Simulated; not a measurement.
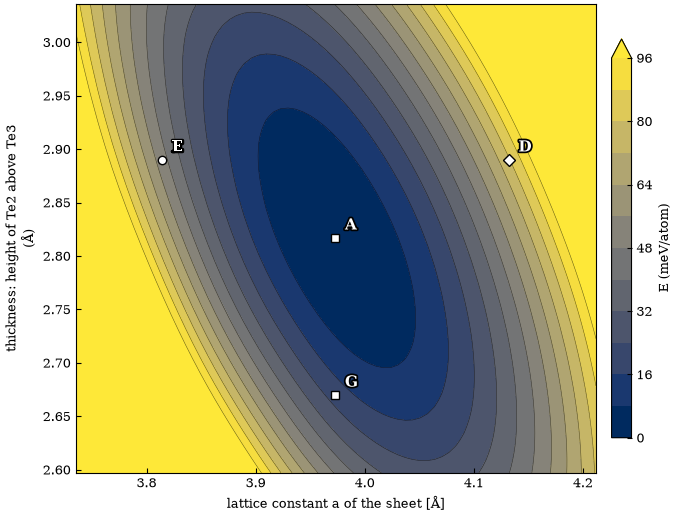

A two-dimensional sheet of Te₂Pt of the 1T type (3 atoms in the cell). The lattice constant and the thickness of a sheet are varied, nothing relaxed. The first coordinate is: lattice constant a of the sheet (both vectors scaled alike); the second: thickness: height of Te2 above Te3, all heights scaled alike. The grid has 7 × 7 points. Points are written as (first, second). Energies are in meV/atom, from the lowest grid point. The calculation used an electronic-structure code, DFT PBE+D3(BJ), scalar-relativistic, plane waves, PAW. Settings: cutoff 420 eV, k-mesh 9×9×1, gaussian smearing 0.02 eV, no spin polarisation.

The picture shows filled contours, one colour for all values above the top of the scale, lettered points. Between grid points the surface is interpolated.

Is A the lowest point of the computed grid?

Yes. A, at (3.973 Å, 2.817 Å), has the lowest energy of the grid.

What kind of point is each of A, D, E: minimum, saddle, maximum or slope?

A: minimum; D: on a slope; E: on a slope. (In these two coordinates alone; a stationary point may lie a little off the grid point.)

Rank the lettered points by energy, lowest first.

A (0 meV/atom), G (21 meV/atom), E (52 meV/atom), D (79 meV/atom).

Cost: the run behind this (3 atoms in its input) needed 7.7 min of wall time on one thread of Arm Neoverse V2. The command was `dft run input.yaml --threads 1 --pin off --max-ram 3072MiB --backend cpu --events-out ev --progress --plain --runs-dir out`. The host was shared, so the time is rough. The program was a development build.
